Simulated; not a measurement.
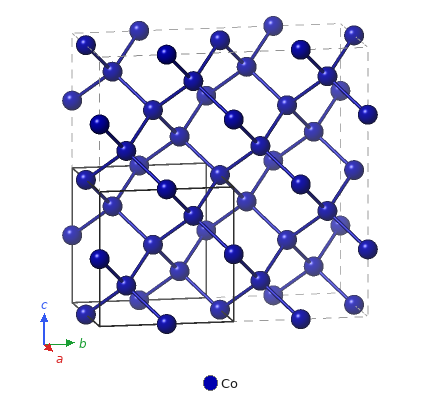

Co (Fd-3m, No. 227): coordinates from a relaxation with DFT, RPBE, plane waves (420 eV) with PAW, scalar-relativistic; the starting structure was generated, so it need not be a known form of this composition.

Space group Fd-3m:1 (No. 227). a = 4.973 Å, b = 4.973 Å, c = 4.973 Å, α = 90.00°, β = 90.00°, γ = 90.00°
```tsv
atom	site	symmetry	x	y	z
Co	8b	-43m	0.2500	0.2500	0.7500
```

Question: What will a HAADF-like image along [110] show? Simulation: incoherent imaging, intensity Z^1.7 per atom, probe width 0.82 Å, thin sample.

Answer: The columns repeat on a centred rectangular net of 3.52 × 4.97 Å (plane group c2mm). All columns are alike (Co). The shortest distance between visible columns is 1.24 Å in projection. Along the beam the structure repeats every 3.52 Å (by the cell; the image doesn't show it).

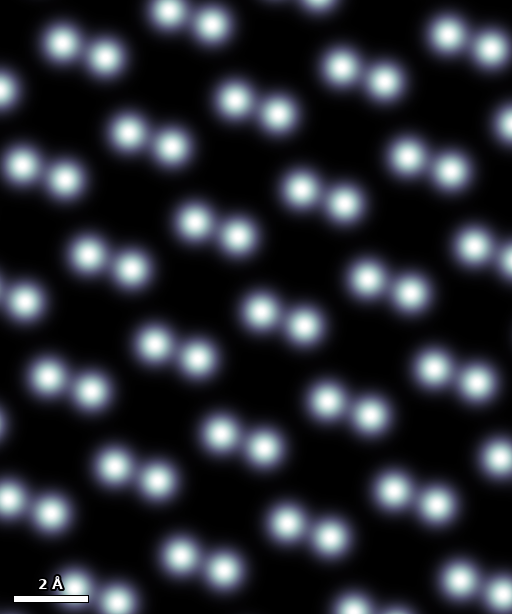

The simulated image.

Timing: the RPBE relaxation behind this (2 atoms in its input) took 4 s of wall time on 2 threads (processor not recorded). The program was a development build.
